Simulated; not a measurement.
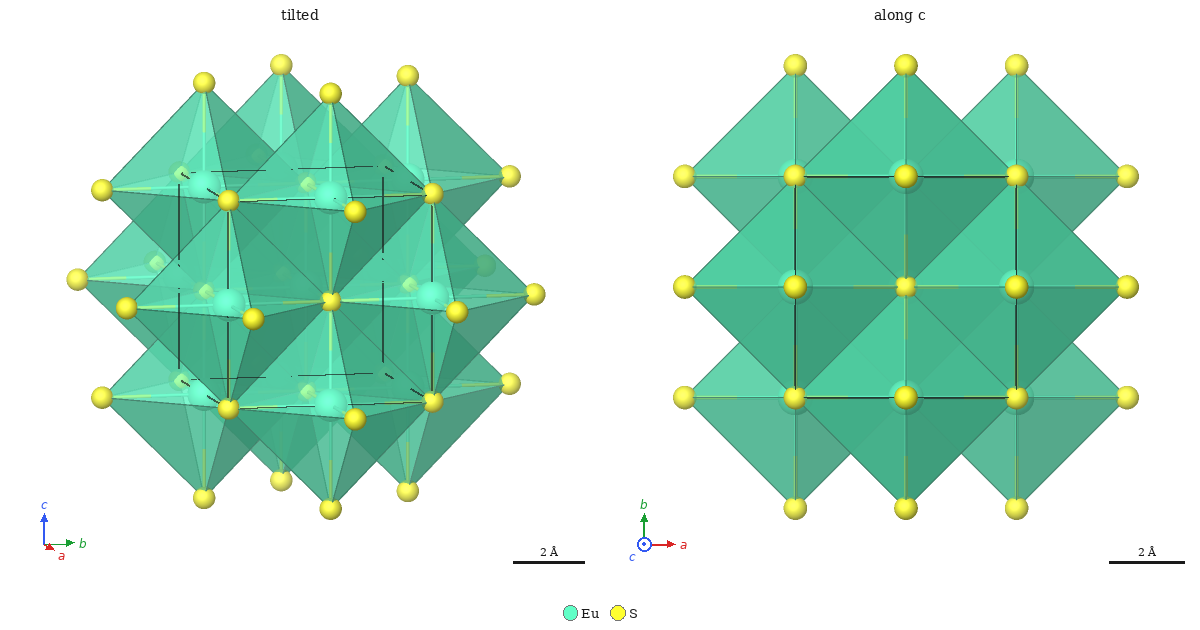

Polyhedral representation of a periodic structure, projected slightly off an axis and along the c axis. The frame is the conventional unit cell; atoms at its boundary are shown with their periodic copies. Some neighbours outside the box are added.

EuS, rock salt (NaCl type), space group Fm-3m (No. 225), a = 5.957 Å, b = 5.957 Å, c = 5.957 Å, α = 90.00°, β = 90.00°, γ = 90.00°. Provenance: a structure type known for this compound. Earlier steps of the study may have refined or changed the cell and positions. A calculation with the program used it as input.

This one geometry was computed with an electronic-structure code (DFT, plane waves, PAW) at three levels of theory: PBEsol+U (U_eff = 6.00 eV on Eu f), PBE+U (U_eff = 6.00 eV on Eu f) and LDA+U (U_eff = 7.00 eV on Eu f).

### Which level gives the highest pressure at this volume, and what does that say about its equilibrium volume?

Highest: PBE+U (U_eff = 6.00 eV on Eu f) (0.8 GPa), which points to the largest equilibrium volume. Lowest, with the smallest volume: LDA+U (U_eff = 7.00 eV on Eu f) (-3.8 GPa). Levels within 0.5 GPa of each other can't be told apart.

### How does the band gap change with the level of theory?

PBEsol+U (U_eff = 6.00 eV on Eu f): a gap of 1.16 eV on the k-mesh; PBE+U (U_eff = 6.00 eV on Eu f): a gap of 1.29 eV on the k-mesh; LDA+U (U_eff = 7.00 eV on Eu f): a gap of 1.31 eV on the k-mesh.

### Collect the results in a table.

| level | cutoff (eV) | k-mesh of the run's cell | gap (eV) | pressure (GPa) | absolute moment (μB/atom) |
| --- | --- | --- | --- | --- | --- |
| PBEsol+U (U_eff = 6.00 eV on Eu f) | 420 | 8×8×4 | 1.16 | -2.0 | 3.54 |
| PBE+U (U_eff = 6.00 eV on Eu f) | 420 | 8×8×4 | 1.29 | 0.8 | 3.54 |
| LDA+U (U_eff = 7.00 eV on Eu f) | 420 | 8×8×4 | 1.31 | -3.8 | 3.54 |

Gaps are taken on the k-mesh, the band path or extra points of each run.

Wall times with 4 atoms in the input: LDA+U single point, 2.8 s on 4 threads of Intel Xeon 6975P-C (Granite Rapids); PBE+U single point, 4.1 s on 8 threads of Intel Xeon Platinum 8488C (Sapphire Rapids); PBEsol+U single point, 5.8 s on 4 threads of Arm Neoverse V1. Launch command of the longest: `dft run input.yaml --threads 4 --pin off --max-ram 9216MiB --backend cpu --events-out ev --progress --plain --runs-dir out`. Each time covers all that its run computed. The hosts were shared, and the program was a development build.
